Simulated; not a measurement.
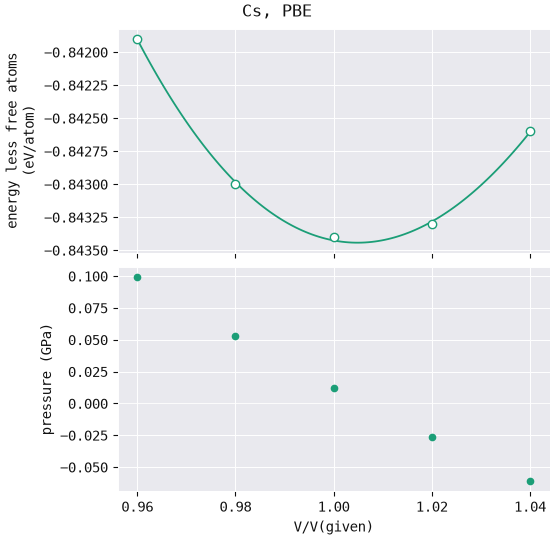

The plot gives the computed energy less free atoms and pressure against V/V(given) for Cs, space group P6_3/mmc (No. 194).

Cell as given: a = 5.504 Å, b = 5.504 Å, c = 8.908 Å, α = 90.00°, β = 90.00°, γ = 120.00°; 2 atoms.

Computed with an electronic-structure code: periodic Kohn-Sham DFT of a crystal at fixed atoms, scaled to the stated factor times the given cell; pressure positive in compression, energy less spherical unpolarised free atoms. Level: PBE.

method all-electron LAPW; relativity scalar; k mesh 12×12×6; occupations Fermi–Dirac; smearing width 0.05 eV; basis error target 1 (meV/atom); nucleus Gaussian.

V(given) is 116.85 Å³/atom.

The numbers behind the figure:

```json
{"V/V(given)": "0.96", "energy less free atoms (eV/atom)": "-0.8419", "pressure (GPa)": "0.099"}
{"V/V(given)": "0.98", "energy less free atoms (eV/atom)": "-0.8430", "pressure (GPa)": "0.053"}
{"V/V(given)": "1.00", "energy less free atoms (eV/atom)": "-0.8434", "pressure (GPa)": "0.012"}
{"V/V(given)": "1.02", "energy less free atoms (eV/atom)": "-0.8433", "pressure (GPa)": "-0.026"}
{"V/V(given)": "1.04", "energy less free atoms (eV/atom)": "-0.8426", "pressure (GPa)": "-0.061"}
```

Limits of the calculation: no spin-orbit coupling on heavy atoms; the atomic fractions, and in a volume scan the shape, are frozen while scaling, which makes layered, chain and framework solids too stiff.

Cost: 5 timed runs behind this (inputs of 2 atoms) took 6.7 to 11 s of wall time each (median 7 s), on one thread (processor not recorded). Launch command: `dft run input.yaml --threads 1 --pin off --max-ram 2048MiB --backend cpu --events-out ev --progress --plain --runs-dir out`. The program was a development build.
